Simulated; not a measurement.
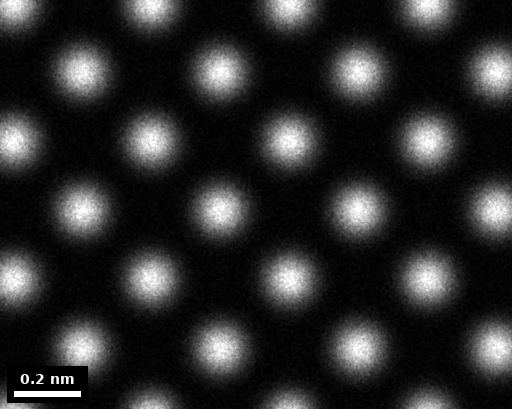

HAADF-like image of a crystal. Simulated incoherent Z contrast: every atom adds Z^1.7 spread by a probe of 1.11 Å full width; channelling and multiple scattering are left out. Shot noise was added.

### Measure the repeat of the pattern.

The pattern repeats on a square net with a repeat of 2.9 Å.

### What is the plane group of the image?

p4mm: fourfold points with mirror lines through them along the axes and the diagonals.

The crystal is ThN (P4/nmm, No. 129) seen along [001]. Structure used: the end point of a relaxation at fixed volume with the program, DFT PBEsol, scalar-relativistic, plane waves, PAW; the starting structure was generated, so it need not be a known form of this composition.

A run of the PBEsol fixed-volume relaxation behind this (4 atoms in its input) took 19 s of wall time on 4 threads of Arm Neoverse V1. The host was shared with other jobs. The program was a development build.
